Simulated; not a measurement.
**What a change does: single-point calculation on Re**

System: Re (Fm-3m, 1 atom in the cell).
Method of run 1: DFT with PBEsol, PAW plane waves, no spin polarisation.

The structure is a generated one, with these elements put on the sites of a known structure type; it need not be a known phase. Text and figures count atoms from 1; the logs count them from 0 in places.

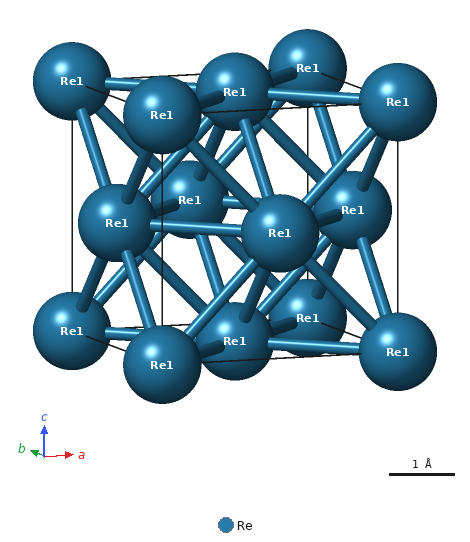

The input geometry (ball-and-stick view of the cell 4 times as large as that of the calculation, set on its symmetry axes, seen slightly off an axis; atoms are numbered from 1 in the order of the input).

## The input, run 1
```yaml
crystal:
  lattice:
    - [0.0, 1.970472, 1.970472]
    - [1.970472, 0.0, 1.970472]
    - [1.970472, 1.970472, 0.0]
  atoms:
    - { symbol: Re, position: [0.0, 0.0, 0.0] }
  symmetry: { tolerance: 0.0003 }
kpoints:
  mp_grid: { grid: [8, 8, 8], shift: [0, 0, 0] }
magnetization:
  spin_polarized: false
scf:
  occupations: { method: fermi_dirac, width: 0.0116 }
hamiltonian:
  pseudopotentials: { kind: paw }
  xc: pbesol
basis:
  ecutwfc: 420
output:
  forces: true
  stress: true
  eigenvalues: true
```

Launched with:
```bash
dft run input.yaml --threads 1 --pin off --max-ram 2560MiB --backend cpu --events-out ev --progress --plain --runs-dir out
```

Hardware: 1 thread of Intel Xeon (Granite Rapids), 176 GiB of memory available, shared host.

## Output, shortened to warnings, some set-up lines, iterations and results (run 1)
```
Basis set: ecut = 420 eV, 307 PW (Γ), exchange–correlation on 40×40×40 points (8 copies of the dense FFT grid, shifted against one another)
Symmetry: 48 space group operations
k-points: 29 of 512
Initial density: superposition of atomic densities (neutral atoms: chi_scale 0, normalization atom), corrected by the library's trained network
[...]
SCF iter   1: F=—  HF=-10737.115690 eV  |F-HF|=—  |Δ(HF+E_count)|=         —  Δρ=5.27e-3  dr2=2.15e-3  ethr=1.77e-3  ⟨swp⟩=5.8  Hψ=1897  notcnv=0
SCF iter   2: F=—  HF=-10737.115820 eV  |F-HF|=—  |Δ(HF+E_count)|=   1.29e-4  Δρ=2.46e-3  dr2=3.92e-4  ethr=1.43e-5  ⟨swp⟩=2.1  Hψ=758  notcnv=0  defer=7
SCF iter   3: F=—  HF=-10737.115900 eV  |F-HF|=—  |Δ(HF+E_count)|=   8.00e-5  Δρ=2.84e-4  dr2=3.47e-6  ethr=2.61e-6  ⟨swp⟩=2.4  Hψ=443  notcnv=0  defer=7
SCF iter   4: F=—  HF=-10737.115899 eV  |F-HF|=—  |Δ(HF+E_count)|=   3.14e-7  Δρ=6.94e-5  dr2=1.84e-7  ethr=2.32e-8  ⟨swp⟩=2.1  Hψ=497  notcnv=0  defer=7
SCF iter   5: F=-10737.115899 eV  HF=-10737.115899 eV  |F-HF|=7.68e-9  |Δ(HF+E_count)|=   8.24e-8  Δρ=1.11e-5  dr2=1.00e-8  ethr=1.23e-9  ⟨swp⟩=2.3  Hψ=576  notcnv=0  defer=7
SCF iter   6: F=-10737.115899 eV  HF=-10737.115899 eV  |F-HF|=4.31e-10  |Δ(HF+E_count)|=   4.07e-9  Δρ=3.00e-6  dr2=5.75e-10  ethr=6.69e-11  ⟨swp⟩=1.7  Hψ=1136  notcnv=0
SCF 1 converged in 6 iterations: F = -10737.115899 eV  dr2 = 5.75e-10
SCF converged after 6 iterations
Free energy (F): -10737.115899 eV
Harris-Foulkes:  -10737.115899 eV  (|F-HF|=4.31e-10)
Internal energy: -10737.114775 eV  (E = F + TS)
E sigma→0 (E₀):  -10737.115337 eV
Entropy (-TS):   -0.001124 eV (-1.124 meV/atom)
Fermi energy:    23.195459 eV
--- Per-component energies (eV) ---
  E_band       = -89.030139
  E_kinetic    = 539.056250
  E_local      = -792.283872  (includes V_loc(G=0)·N_el)
  E_nonlocal   = 51.007252
  E_hartree    = 280.785103
  E_xc         = -400.456174
  E_vxc        = -303.035487  (∫ρ·V_xc dr)
  E_paw        = -8530.808153  (= ΣΔE_a)
  E_vpaw       = -145.343774  (= ΣTr[D̂ρ^β])
  E_aug_tail   = -0.000070  (compensation charges beyond the density's cutoff)
  E_ewald      = -1884.648373
  E_core_change = 0.233262  (= ΣΔE_core)
  E_smearing   = -0.001124  (= −TS)
  E_closure    = -0.000000  (closes the sum)
  Σ components = -10737.115899   (vs F -10737.115899, Δ=0.00e0)
--- Forces (eV/Å), atoms counted from 1 ---
  atom   1  Re    -0.00000000    -0.00000000     0.00000000
  max |Σ_I F_I| component: 2.63e-31 eV/Å
--- Stress (GPa, compression-positive) ---
      -16.790682       0.000000       0.000000
        0.000000     -16.790682      -0.000000
        0.000000       0.000000     -16.790682
  P = ⅓ Tr σ = -16.7907 GPa (-167.907 kbar)
```

For run 2 the input was changed thus:
```diff
-  occupations: { method: fermi_dirac, width: 0.0116 }
+  occupations: { method: tetrahedron }
+  hubbard: { sites: [{ species: Re, l: d, u_eff: 2.0 }], double_counting: amf }
```

How does run 2 compare with run 1?

The total energies belong to different models, so their difference says nothing on which is more stable or more accurate. The pressure goes from −16.79 to −15.51 GPa. The number of SCF iterations is the same.

## Output, shortened to warnings, some set-up lines, iterations and results (run 2)
```
Warning: output.forces, output.stress, relax.cell or npt_langevin: where a Kohn–Sham band that disperses or a degenerate level is filled in part under the method tetrahedron, the forces or the stress that this run publishes need not agree with its energy (scf.occupations.method in the input reference, under Limitations); prefer a smearing scheme for the forces or the stress
Basis set: ecut = 420 eV, 307 PW (Γ), exchange–correlation on 40×40×40 points (8 copies of the dense FFT grid, shifted against one another)
Symmetry: 48 space group operations
k-points: 29 of 512
Initial density: superposition of atomic densities (chi_scale 0.1, normalization cell)
[...]
SCF iter   1: F=—  HF=-10737.364725 eV  |F-HF|=—  |Δ(HF+E_count)|=         —  Δρ=6.54e-2  dr2=6.19e-1  ethr=3.10e-3  ⟨swp⟩=5.5  Hψ=1814  notcnv=0
SCF iter   2: F=—  HF=-10737.138694 eV  |F-HF|=—  |Δ(HF+E_count)|=   2.26e-1  Δρ=2.00e-2  dr2=2.35e-2  ethr=3.10e-3  ⟨swp⟩=2.9  Hψ=866  notcnv=0  defer=5
SCF iter   3: F=—  HF=-10737.136632 eV  |F-HF|=—  |Δ(HF+E_count)|=   2.06e-3  Δρ=7.30e-3  dr2=2.62e-3  ethr=1.57e-4  ⟨swp⟩=2.0  Hψ=438  notcnv=0  defer=5
SCF iter   4: F=—  HF=-10737.137118 eV  |F-HF|=—  |Δ(HF+E_count)|=   4.87e-4  Δρ=9.13e-4  dr2=2.79e-5  ethr=1.75e-5  ⟨swp⟩=2.1  Hψ=462  notcnv=0  defer=5
SCF iter   5: F=—  HF=-10737.137060 eV  |F-HF|=—  |Δ(HF+E_count)|=   5.85e-5  Δρ=5.45e-5  dr2=2.50e-7  ethr=1.86e-7  ⟨swp⟩=2.9  Hψ=648  notcnv=0  defer=5
SCF iter   6: F=-10737.137052 eV  HF=-10737.137052 eV  |F-HF|=5.28e-10  |Δ(HF+E_count)|=   7.29e-6  Δρ=4.69e-6  dr2=1.18e-9  ethr=6.67e-10  ⟨swp⟩=4.5  Hψ=1089  notcnv=0
SCF 1 converged in 6 iterations: F = -10737.137052 eV  dr2 = 1.18e-9
SCF converged after 6 iterations
Stability not checked: this state was not tested for a lower state beside it, because cold or Methfessel-Paxton smearing, or corrected tetrahedra, fill the levels in a way that the test cannot read (fill_not_monotonic; see scf.lower_state_search)
Free energy (F): -10737.137052 eV
Harris-Foulkes:  -10737.137052 eV  (|F-HF|=5.28e-10)
Internal energy: -10737.135400 eV  (E = F + TS)
E sigma→0 (E₀):  -10737.137052 eV
Entropy (-TS):   -0.001652 eV (-1.652 meV/atom)
Fermi energy:    23.027967 eV
--- Per-component energies (eV) ---
  E_band       = -89.388785
  E_kinetic    = 539.045432
  E_local      = -791.681482  (includes V_loc(G=0)·N_el)
  E_nonlocal   = 50.719578
  E_hartree    = 280.488238
  E_xc         = -400.522276
  E_vxc        = -303.102246  (∫ρ·V_xc dr)
  E_hubbard    = -0.025332  (on-site DFT+U / exact-exchange correction)
  E_vhub       = -0.050666  (the Hubbard potential's part of the band-sum identity)
  E_paw        = -8530.744377  (= ΣΔE_a)
  E_vpaw       = -145.296264  (= ΣTr[D̂ρ^β])
  E_aug_tail   = -0.000069  (compensation charges beyond the density's cutoff)
  E_ewald      = -1884.648373
  E_core_change = 0.233262  (= ΣΔE_core)
  E_smearing   = -0.001652  (= −TS)
  E_closure    = 0.000000  (closes the sum)
  Σ components = -10737.137052   (vs F -10737.137052, Δ=0.00e0)
DFT+U double counting: amf (around mean field; hamiltonian.hubbard.double_counting)
--- Forces (eV/Å), atoms counted from 1 ---
  atom   1  Re     0.00000000     0.00000000     0.00000000
  max |Σ_I F_I| component: 3.90e-32 eV/Å
--- Stress (GPa, compression-positive) ---
      -15.511946       0.000000       0.000000
       -0.000000     -15.511946       0.000000
       -0.000000      -0.000000     -15.511946
  P = ⅓ Tr σ = -15.5119 GPa (-155.119 kbar)
Occupation matrices written to [file]
```

## The two runs side by side

```tsv
quantity	run 1	run 2
outcome	converged	converged
free energy per atom (eV)	−10737.1159	−10737.1371
energy per atom, smearing taken to zero (eV)	−10737.1153	−10737.1371
pressure (GPa)	−16.79	−15.51
largest force (eV/Å)	0.000	0.000
SCF iterations	6	6
irreducible k-points	29	29
plane waves at Γ	307	307
```

For both runs: Spin–orbit coupling is left out, which matters for Re. For run 1: The cell is under a tension of 16.8 GPa at this level, so it is not at its volume of zero pressure. For run 2: Warnings: forces and stress from tetrahedron occupations may miss the slope of the energy. The cell is under a tension of 15.5 GPa at this level, so it is not at its volume of zero pressure.

Of two timed runs behind this, the shorter took 0.37 s of wall time and the longer 0.75 s, on one thread of Intel Xeon 6975P-C (Granite Rapids). The machines were shared, so the times are rough. The program was a development build.
